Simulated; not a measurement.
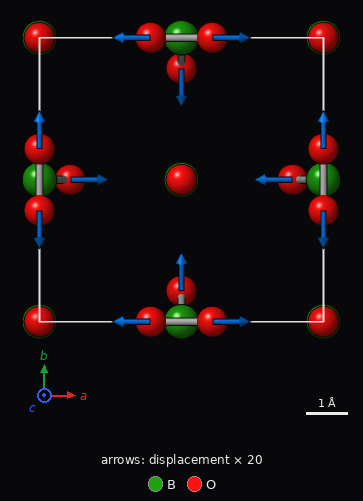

A relaxation of solid B$_{2}$O$_{3}$ (built on the K2Ga3-139 type type). The starting structure is drawn; blue arrows show the displacements (the part carried along by the change of the cell is left out), 20 times their true length.

A ball-and-stick model of the conventional cell (2 times the calculation's cell), seen along the c axis. Lengths and directions refer to the drawn axes.

Theory: DFT, r2SCAN+rVV10, plane waves, PAW. (plane-wave cutoff 500 eV; k-point mesh 6 × 6 × 6; occupations fermi dirac; smearing width 0.03 eV; no spin polarisation; cell and atoms relaxed; force threshold 0.01 eV/Å; at most 120 steps)

### Which element moves most?

Oxygen: up to 0.048 Å, against 0.002 Å for boron.

### What did the optimiser do to the structure, and how much energy did it gain?

After 5 accepted moves (6 points after the start) the energy has fallen by 73.3 meV per cell of the calculation. Largest force component: 0.59 eV/Å at the start, 0.0043 eV/Å at the end. The pressure goes from −0.94 to 0.03 GPa. The SCF was repeated once at an unchanged geometry on a basis and grid sized afresh for the cell, which shifted the energy by 8.6 meV per cell of the calculation at most. The largest moves relative to the cell, 0.048 Å, are those of O atoms. By element the largest moves are O 0.048 Å, B 0.002 Å. The drawn cell changes as follows: a = b 7.010 → 6.583 Å (−6.1 %), c 6.208 → 6.211 Å (+0.1 %); the volume changes by −11.8 %. Some distances before and after: B–O 1.195 → 1.190 Å, O–O 1.520 → 1.524 Å. The space group stays I4/mmm (No. 139).

Run time: the r2SCAN+rVV10 relaxation behind this (10 atoms in its input) took 39 s of wall time on 4 threads of Arm Neoverse V2, with a peak memory of 1 GiB. Command: `dft run input.yaml --threads 4 --pin off --max-ram 4608MiB --backend cpu --events-out ev --progress --plain --runs-dir out`. The host was shared with other jobs. The program was a development build.
